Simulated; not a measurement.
Structure (in its standard cell), the end point of a relaxation at fixed volume with the program, DFT PBEsol, scalar-relativistic, plane waves, PAW; the starting structure was generated, so it need not be a known form of this composition:

```cif
data_structure
_symmetry_space_group_name_H-M 'P 1'
_symmetry_Int_Tables_number 1
_cell_length_a 5.3206
_cell_length_b 5.3206
_cell_length_c 6.1770
_cell_angle_alpha 90.000
_cell_angle_beta 90.000
_cell_angle_gamma 120.000
_cell_volume 151.44
loop_
_atom_site_label
_atom_site_type_symbol
_atom_site_fract_x
_atom_site_fract_y
_atom_site_fract_z
_atom_site_occupancy
Th1 Th 0.66667 0.33333 0.75000 1
Th2 Th 0.33333 0.66667 0.25000 1
Sb1 Sb 0.66667 0.33333 0.25000 1
Sb2 Sb 0.33333 0.66667 0.75000 1
```

Question: Predict the [211] zone-axis pattern (100 kV, kinematic, B = 0.5 Å²).

Answer: The spots form a centred rectangular net with both shortest vectors at d = 3.69 Å, 87.9° apart. They are -1 1 1 and 0 -1 1. The pattern has symmetry 2mm. A glide plane extinguishes reflections such as 1 1 -3, 2 -1 -3; reflections such as 3 -3 -3, 0 3 -3, 1 -5 3 are allowed by the space group but vanish because the atoms sit on special positions.

Strongest reflections with d > 1.13 Å, one of each family (|F|² from tabulated Gaussian fits of the electron scattering factors, times a small damping for the curvature of the Ewald sphere):

```json
{"hkl": "1 -2 0", "d (Å)": "2.660", "I (strongest = 100)": "100"}
{"hkl": "1 0 -2", "d (Å)": "2.566", "I (strongest = 100)": "23"}
{"hkl": "2 -4 0", "d (Å)": "1.330", "I (strongest = 100)": "23"}
{"hkl": "2 -2 -2", "d (Å)": "1.847", "I (strongest = 100)": "12"}
{"hkl": "1 -1 -1", "d (Å)": "3.693", "I (strongest = 100)": "6"}
{"hkl": "2 0 -4", "d (Å)": "1.283", "I (strongest = 100)": "5"}
```

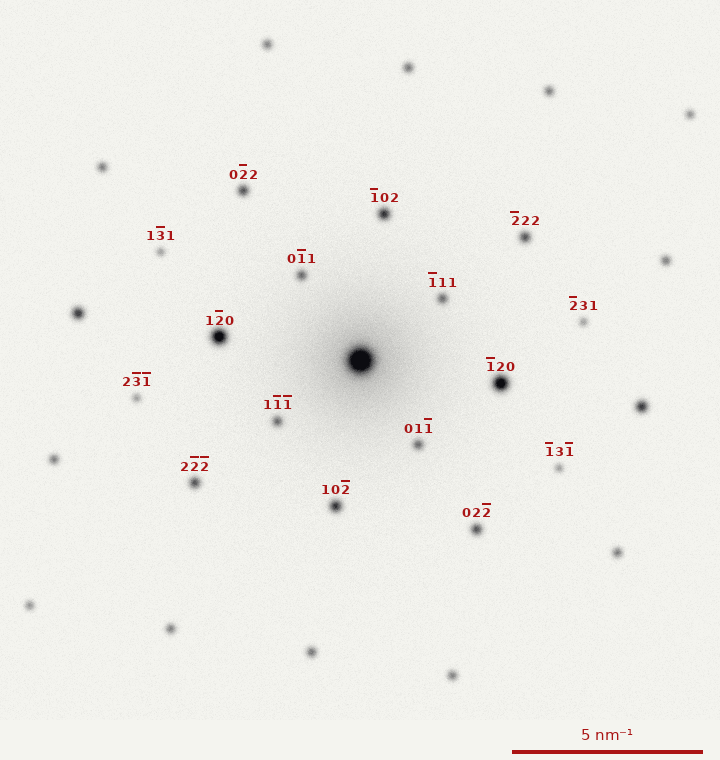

Calculated pattern, seen from the source side with [211] pointing towards the source.

A run of the PBEsol fixed-volume relaxation behind this (4 atoms in its input) took 16 s of wall time on 4 threads (processor not recorded). Command: `dft run input.yaml --threads 4 --pin off --max-ram 4096MiB --backend cpu --events-out ev --progress --plain --runs-dir out`. The program was a development build.
